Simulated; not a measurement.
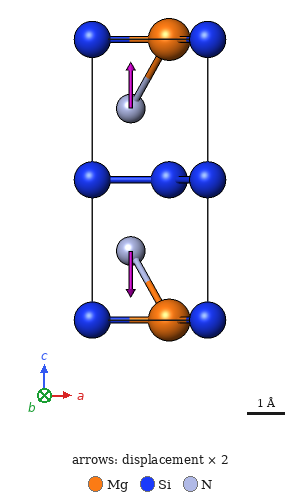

This is a relaxation of crystalline MgSi₃N₂ (a generated structure, set up in P-6m2) (coarse preliminary run). The starting structure is drawn; purple arrows show the displacements (the part carried along by the change of the cell is left out), 2 times their true length.

A ball-and-stick model of the cell of the calculation, seen along the b axis.

The calculation used DFT PBE, scalar-relativistic, plane waves, PAW.

Input file:
```yaml
crystal:
  lattice:
    - [3.65171821, 0.0, 0.0]
    - [-1.82585911, 3.16248074, 0.0]
    - [0.0, 0.0, 7.69045904]
  atoms:
    - { symbol: Mg, position: [0.66666667, 0.33333333, 0.0] }
    - { symbol: Si, position: [0.66666667, 0.33333333, 0.5] }
    - { symbol: Si, position: [0.0, 0.0, 0.0] }
    - { symbol: Si, position: [0.0, 0.0, 0.5] }
    - { symbol: "N", position: [0.33333333, 0.66666667, 0.24623919], spin: 1.0 }
    - { symbol: "N", position: [0.33333333, 0.66666667, 0.75376081], spin: 1.0 }
basis:
  ecutwfc: 420
kpoints:
  mp_grid: { grid: [6, 6, 2] }
hamiltonian:
  xc: pbe
scf:
  occupations: { method: gaussian, width: 0.1 }
  lower_state_search: "off"
output:
  forces: true
  stress: true
  eigenvalues: true
  populations: true
magnetization:
  spin_polarized: true
relax:
  adjacent_minimum: "off"
  f_tol: 0.04
  max_steps: 70
  cell: { stress_tol: 0.4 }
```

Command:
```bash
dft run input.yaml --threads 1 --pin off --max-ram 2560MiB --backend cpu --events-out ev --progress --plain --runs-dir out
```

Which element moves most?

Nitrogen: up to 0.64 Å, against 0.00 Å for silicon.

Describe the change and its energy.

The largest moves relative to the cell, 0.64 Å, are those of N5 and N6. N5 goes along −c. Si and Mg stay in place. The volume changes by +31.7 %, with a = b 3.652 → 5.258 Å (+44.0 %), c 7.690 → 4.888 Å (−36.4 %). Near-neighbour distances that change, for instance: N5–N6 3.787 → 1.118 Å, Si3–Si4 3.845 → 2.444 Å, Mg1–Si2 3.845 → 2.444 Å, Mg1–Si3 2.108 → 3.035 Å. New near contacts form: Mg1–Si2 (3.85 → 2.44 Å), N5–N6 (3.79 → 1.12 Å), Si3–Si4 (3.85 → 2.44 Å). Near contacts open: Si2–Si4 (2.11 → 3.04 Å). The space group stays P-6m2 (No. 187). The energy falls by 8.981 eV per cell of the calculation in 20 accepted moves (23 points after the start). Largest force component: 1.4 eV/Å at the start, 0.0071 eV/Å at the end. The pressure goes from 17.62 to 0.00 GPa. The SCF was repeated 3 times at an unchanged geometry on a basis and grid sized afresh for the cell, which shifted the energy by 0.909 eV per cell of the calculation at most. The program noted that the starting moments weren't kept. The run may lie on a higher electronic state than the lowest, so the end point isn't shown to be the ground-state structure.

Limits of the set-up: the k-point mesh may be coarse for a cell with partly filled bands.

Cost: the PBE cell relaxation behind this (6 atoms in its input) took 5.2 min of wall time on one thread of AMD EPYC (Zen 3), with a peak memory of 0.4 GiB. The host was shared with other jobs. The program was a development build.
